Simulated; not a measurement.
```
CELL_PARAMETERS angstrom
6.38492 0.00001 0.00000
-3.19245 5.52945 -0.00001
0.00000 -0.00002 10.34688
ATOMIC_POSITIONS crystal
Zn 0.16806 0.83194 0.25234
Zn 0.00000 0.00000 0.50136
Zn 0.16680 0.83319 0.74795
Zn 0.99648 0.49824 0.00229
Zn 0.16807 0.33614 0.25234
Zn 0.00009 0.50005 0.50101
Zn 0.16680 0.33360 0.74795
Zn 0.50175 0.00350 0.00229
Zn 0.66389 0.83196 0.25234
Zn 0.49995 0.99990 0.50101
Zn 0.66639 0.83321 0.74795
Zn 0.50174 0.49825 0.00229
Zn 0.66666 0.33335 0.25318
Zn 0.49994 0.50006 0.50102
Zn 0.66667 0.33334 0.74924
Ga 0.00000 0.00000 0.00048
O 0.00000 0.00000 0.18076
O 0.16626 0.83374 0.43947
O 0.99999 0.99999 0.69087
O 0.16030 0.83970 0.94231
O 0.99969 0.49984 0.18949
O 0.16625 0.33252 0.43947
O 0.00079 0.50039 0.69090
O 0.16030 0.32060 0.94231
O 0.50015 0.00031 0.18949
O 0.66748 0.83374 0.43947
O 0.49960 0.99921 0.69089
O 0.67940 0.83971 0.94231
O 0.50015 0.49985 0.18949
O 0.66666 0.33334 0.44109
O 0.49960 0.50040 0.69090
O 0.66666 0.33334 0.93872
```

Space group P3m1; computed without spin polarisation.

Level of theory: DFT LDA, scalar-relativistic, plane waves, PAW.

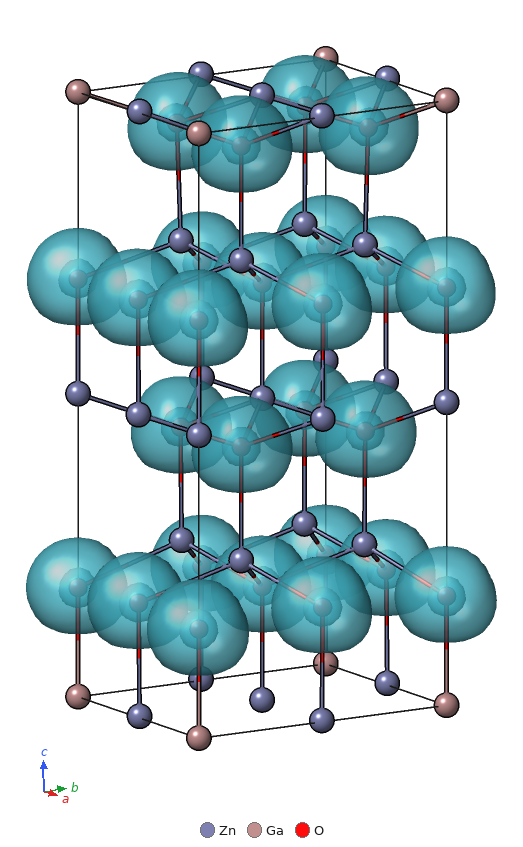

Zn15GaO16. Isosurface of the electron localisation function at 0.65 (cyan), seen slightly off an axis. Core shells and regions of very low density are left out. Sticks mark near contacts.

Describe the localisation domains.

At this value the surface marks out 16 regions wrapped around O (the valence shell of each), counted in one cell of 32 atoms. Regions shared between cells count once.

Values along some short contacts:
Ga–O (1.87 Å): the ELF peaks at about 0.85 in the valence shell of O, 0.6 Å from its nucleus, and is about 0.40 at the midpoint. Zn–O (1.93 Å): the ELF peaks at about 0.85 in the valence shell of O, 0.6 Å from its nucleus, and is about 0.25 at the midpoint (no localised pair shows between them).

Does the calculation make it a metal, or give it a gap?

It is gapless in this calculation (a metal or semimetal).

The LDA cell relaxation behind this (32 atoms in its input) took 3.7 min on 8 threads of Intel Xeon Platinum 8375C (Ice Lake), with a peak memory of 3.3 GiB. The command was `dft run input.yaml --threads 8 --pin off --max-ram 20480MiB --backend cpu --events-out ev --progress --plain --runs-dir out`. The host was shared, so the time is rough. The program was a development build.
